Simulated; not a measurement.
System: BAs, space group R3m (No. 160) (cell built by us, not taken from a database).

Starting cell:
```cif
data_structure
_symmetry_space_group_name_H-M 'P 1'
_symmetry_Int_Tables_number 1
_cell_length_a 8.6012
_cell_length_b 8.6012
_cell_length_c 8.6012
_cell_angle_alpha 22.724
_cell_angle_beta 22.724
_cell_angle_gamma 22.724
_cell_volume 83.31
loop_
_atom_site_label
_atom_site_type_symbol
_atom_site_fract_x
_atom_site_fract_y
_atom_site_fract_z
_atom_site_occupancy
B1 B 0.76420 0.76420 0.76420 1
B2 B 0.54131 0.54131 0.54131 1
B3 B 0.31936 0.31936 0.31936 1
As1 As 0.68064 0.68064 0.68064 1
As2 As 0.23587 0.23587 0.23587 1
As3 As 0.45863 0.45863 0.45863 1
```

Method: infrared-active and silent optical phonons at the zone centre of an insulator with atoms at rest in the given cell, intensity summed over the level, zero macroscopic field, imaginary frequencies are negative, field response on a mesh refined by the program; PAW. Level: PBE, no spin polarisation.

- wave cutoff: 420 eV
- k mesh: 12×12×12
- occupations: fixed
- pressure: 0 GPa

Describe the result: the infrared spectrum of the zone-centre phonons.

The strongest infrared line is at 676.6 cm⁻¹, followed by 668.0 (35 % of it) and 690.2 (11 % of it).

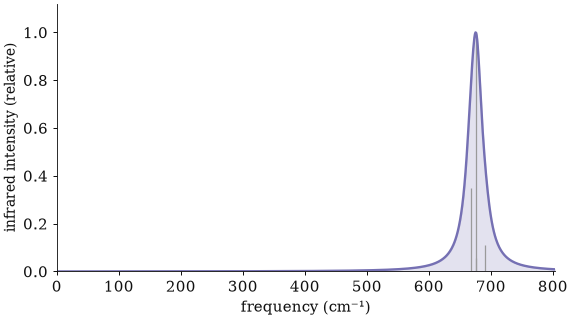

Lines are broadened by Lorentzians of 23 cm⁻¹ full width; the spectrum is scaled to its strongest line. These are zero-field (TO) frequencies; inactive modes don't show.

Run time: the PBE phonon run behind this took 26 min (wall time) on 4 threads of Arm Neoverse V1, with a peak memory of 5.5 GiB. The command was `dft run input.yaml --threads 4 --pin off --max-ram 8192MiB --backend cpu --events-out ev --progress --plain --runs-dir out`. The host was shared, so the time is rough. The program was a development build.
